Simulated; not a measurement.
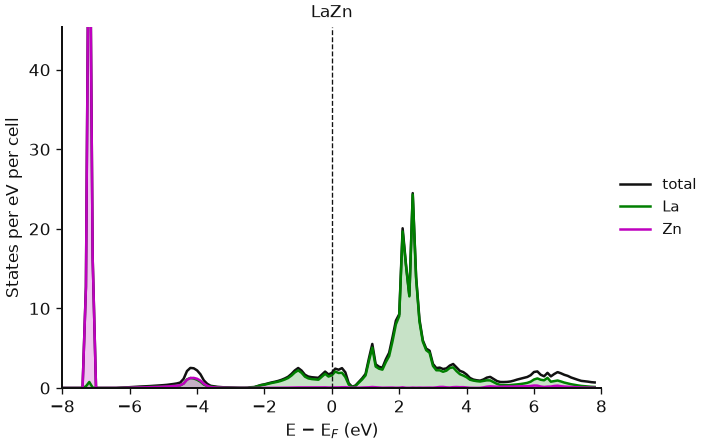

Write a caption that states what the plot shows.

Density of states of LaZn, space group Pm-3m (No. 221), 2 atoms in the cell, CsCl type. Method: DFT r2SCAN, scalar-relativistic, plane waves, PAW, no spin polarisation, 10×10×10 k mesh, 500 eV cutoff. Energies are counted from the Fermi level. The partial curves are projected on Löwdin-orthogonalised atomic shells.

It is a metal. The density of states at the Fermi level is about 2.1 per eV and cell (mean within 0.25 eV), or 1 per atom. By projected weight, the states within 0.3 eV of the Fermi level are La almost alone.

The r2SCAN single point behind this (2 atoms in its input) took 29 s of wall time on 2 threads of Arm Neoverse N1, with a peak memory of 0.51 GiB. The host was shared, and the program was a development build.
